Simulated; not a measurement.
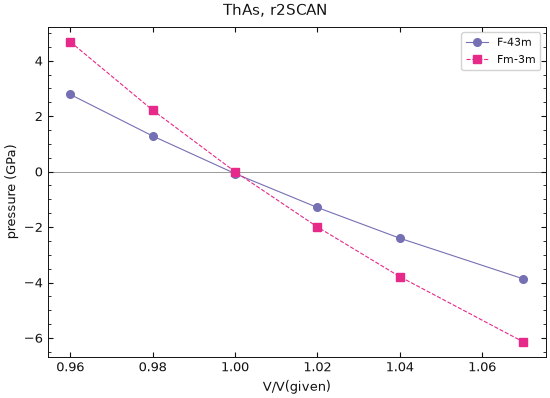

The picture above shows the pressure against V/V(given), with one curve for each structure, for ThAs.

Calculation: plane-wave density functional theory, PAW datasets, Gaussian smearing 0.05 eV: equation of state, the given cell scaled in volume with shape and atoms relaxed at each volume (as far as symmetry leaves them free); third-order Birch-Murnaghan fit. Level: r2SCAN, no spin polarisation.

- PAW set: soft_2
- wave cutoff: 500 eV
- k mesh: 10×10×10
- symmetry use: detected

V(given) differs: F-43m 36.32 Å³/atom, Fm-3m 27.16 Å³/atom.

Question: Order the curves by fitted bulk modulus, smallest first.

Answer: F-43m 65, Fm-3m 105 GPa.

Question: For F-43m: read off the course of the pressure.

Answer: It falls from 2.785 GPa at V/V(given) 0.96 to −3.868 GPa at 1.07, and changes sign near 1.00.

The computed values:

F-43m:
| V/V(given) | pressure (GPa) |
| --- | --- |
| 0.96 | 2.785 |
| 0.98 | 1.286 |
| 1.00 | −0.069 |
| 1.02 | −1.293 |
| 1.04 | −2.401 |
| 1.07 | −3.868 |

Fm-3m:
| V/V(given) | pressure (GPa) |
| --- | --- |
| 0.96 | 4.7 |
| 0.98 | 2.2 |
| 1.00 | 0.0 |
| 1.02 | −2.0 |
| 1.04 | −3.8 |
| 1.07 | −6.1 |

Timing: 12 of the runs behind this (r2SCAN single point; inputs of 2 atoms) took 6.6 to 83 s of wall time each (median 20 s), on 2 threads (processor not recorded). The program was a development build.
